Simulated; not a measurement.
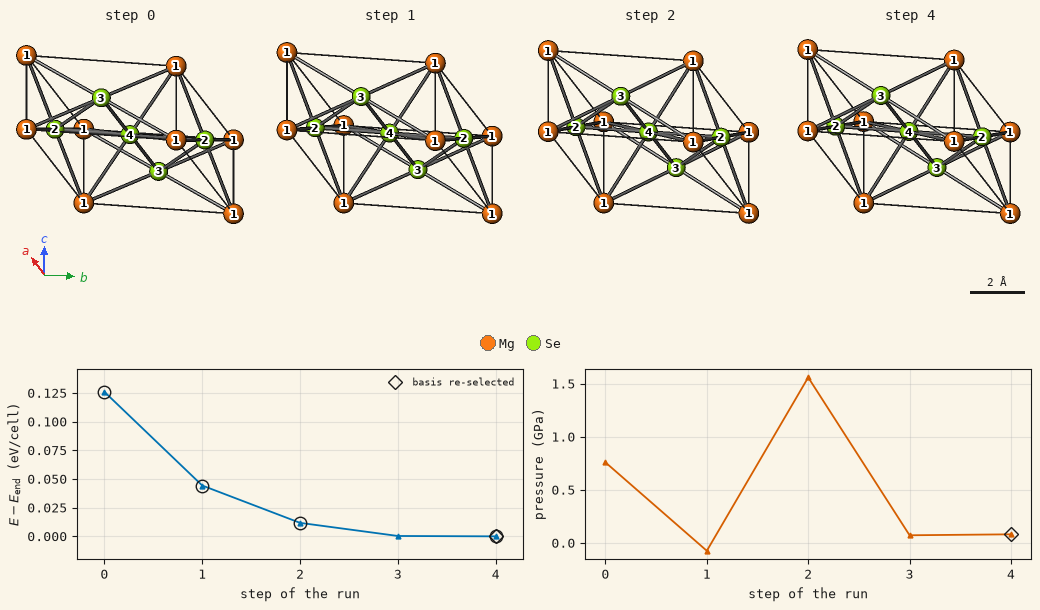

Frames of a relaxation of crystalline MgSe3 (a generated structure, set up in P6/mmm) (coarse preliminary run), marked on the history of the run. A ball-and-stick model of the cell of the calculation, seen from a free direction.

Theory: DFT PBE, scalar-relativistic, plane waves, PAW. (plane-wave cutoff 420 eV; k-point mesh 6 × 6 × 6; occupations gaussian; smearing width 0.1 eV; no spin polarisation; cell and atoms relaxed; force threshold 0.04 eV/Å; at most 70 steps)

### What happens along the run?

The atoms keep their places relative to the cell (all moves are under 0.005 Å). Cell: a = b 5.630 → 5.507 Å (−2.2 %), c 3.240 → 3.570 Å (+10.2 %). Volume +5.4 %. Some distances before and after: Se2–Se2 3.240 → 3.570 Å, Se2–Se3 2.815 → 2.753 Å, Mg1–Se2 3.248 → 3.281 Å. The space group stays P6/mmm (No. 191). Over 3 accepted moves (4 points after the start) the energy falls by 0.126 eV per cell of the calculation. All forces vanish by symmetry, so only the cell relaxes. The pressure goes from 0.76 to 0.08 GPa. The SCF was repeated once at an unchanged geometry on a basis and grid sized afresh for the cell, which shifted the energy by 0.3 meV per cell of the calculation at most. Energy changes below include the shifts from bases selected anew. From step 0 to 1: volume +3.0 %, energy −81.7 meV per cell of the calculation. From step 1 to 2: energy −32.6 meV per cell of the calculation. From step 2 to 4: volume +2.3 %, energy −11.8 meV per cell of the calculation.

```
step  E − E(0), meV/atom  pressure, GPa  volume, Å³/atom                      note
   0                0.00           0.76           22.235                          
   1              -20.42          -0.07           22.913                          
   2              -28.56           1.56           22.909                          
   3              -31.42           0.07           23.439                          
   4              -31.50           0.08           23.439  same geometry, new basis
```

The PBE cell relaxation behind this (4 atoms in its input) took 54 s of wall time on one thread of Arm Neoverse N1, with a peak memory of 0.35 GiB. Launch command: `dft run input.yaml --threads 1 --pin off --max-ram 2048MiB --backend cpu --events-out ev --progress --plain --runs-dir out`. The host was shared with other jobs. The program was a development build.
